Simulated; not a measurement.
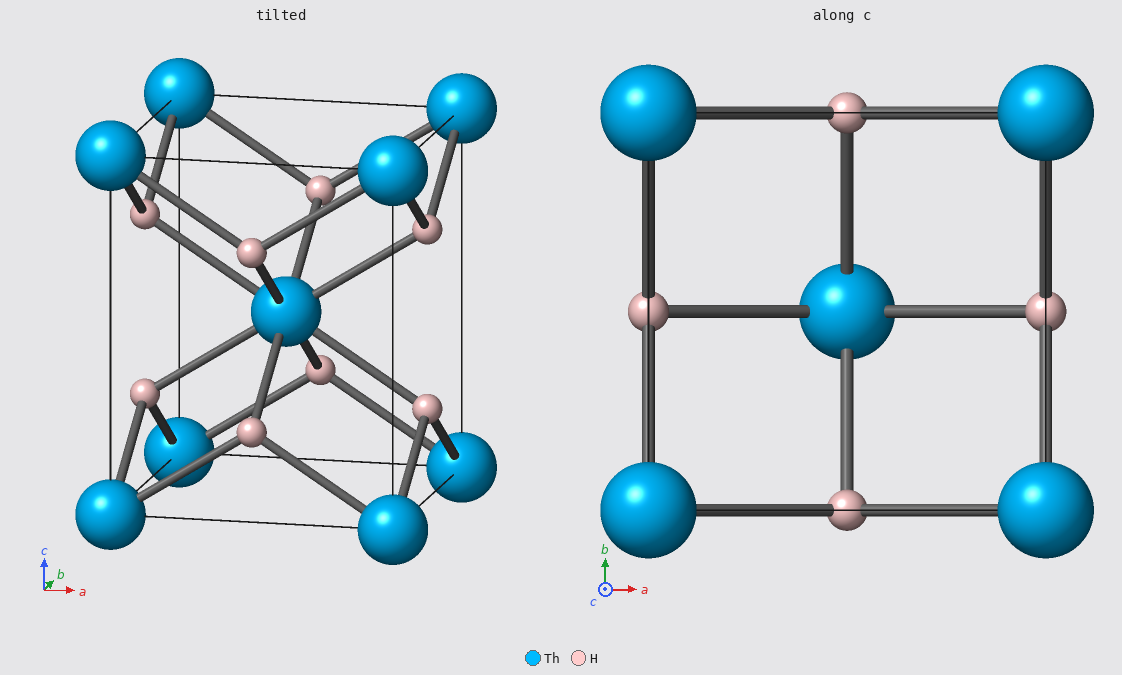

The figure gives a ball-and-stick picture of the atoms, viewed slightly off an axis and along the c axis. The conventional unit cell is drawn as a box.

Unit-cell dimensions: a = 4.037 Å, b = 4.037 Å, c = 5.112 Å, α = 90.00°, β = 90.00°, γ = 90.00°.

**Count the atoms and give the formula.**

ThH2. The cell holds 2 Th, 4 H, counting shared atoms by their share.

**To which lattice type does it belong?**

Body-centred tetragonal.

**Identify the space group.**

I4/mmm (No. 139), with Th on 2a and H on 4d.

**What are the neighbours of Th?**

Each Th has eight H in a cubic arrangement at about 2.4 Å.

**What extended units do the bonds make?**

The bonds build a three-dimensional framework.

The structure was taken from a structure type known for this compound. It was relaxed with the program, DFT PBEsol, scalar-relativistic, plane waves, PAW under a constraint or pressure on the cell, so some stress remains.

At this level of theory the cell isn't at rest (stretched, at -5 GPa), so its distances can differ from those at equilibrium, the more so the softer the solid.

Run time: a run of the PBEsol fixed-volume relaxation behind this (3 atoms in its input) took 1.5 s of wall time on 4 threads of Intel Xeon Platinum 8375C (Ice Lake). Launch command: `dft run input.yaml --threads 4 --pin off --max-ram 8192MiB --backend cpu --events-out ev --progress --plain --runs-dir out`. The host was shared with other jobs. The program was a development build.
